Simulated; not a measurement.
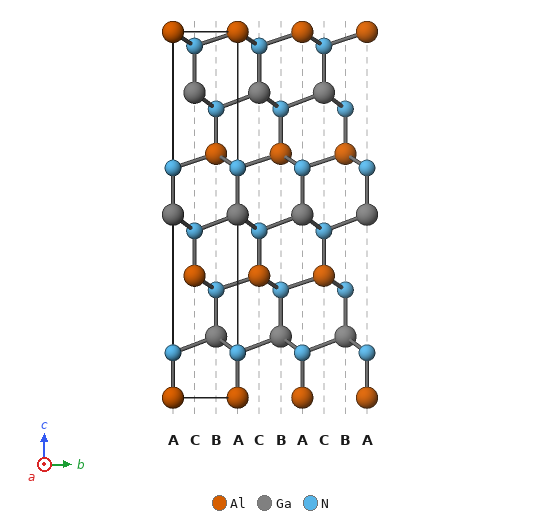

Projection along an edge of the hexagonal mesh, stacking direction c upwards. The dashed lines mark the three columns A (0, 0), B (1/3, 2/3) and C (2/3, 1/3). The sequence starts with the first layer at or above the cell's origin.

System AlGaN₂; source of the atomic positions: the input geometry of an electronic-structure calculation (not necessarily at equilibrium); the starting structure was generated, so it need not be a known form of this composition.

Q: List the layers of one repeat.

A: Al(A) – N(A) – Ga(B) – N(B) – Al(C) – N(C) – Ga(A) – N(A) – Al(B) – N(B) – Ga(C) – N(C) (twelve layers in 15.36 Å).

Q: How are the N layers alone stacked?

A: N layers alone: ABCABC, the cubic close-packed type.

Q: Which positions between or in the N layers do the other atoms fill?

A: Ga: three tetrahedral sites; Al: three tetrahedral sites in each hexagonal cell.

Cost: the HSE06 single point behind this (4 atoms in its input) took 17 s (wall time) on 4 threads (processor not recorded). The program was a development build.
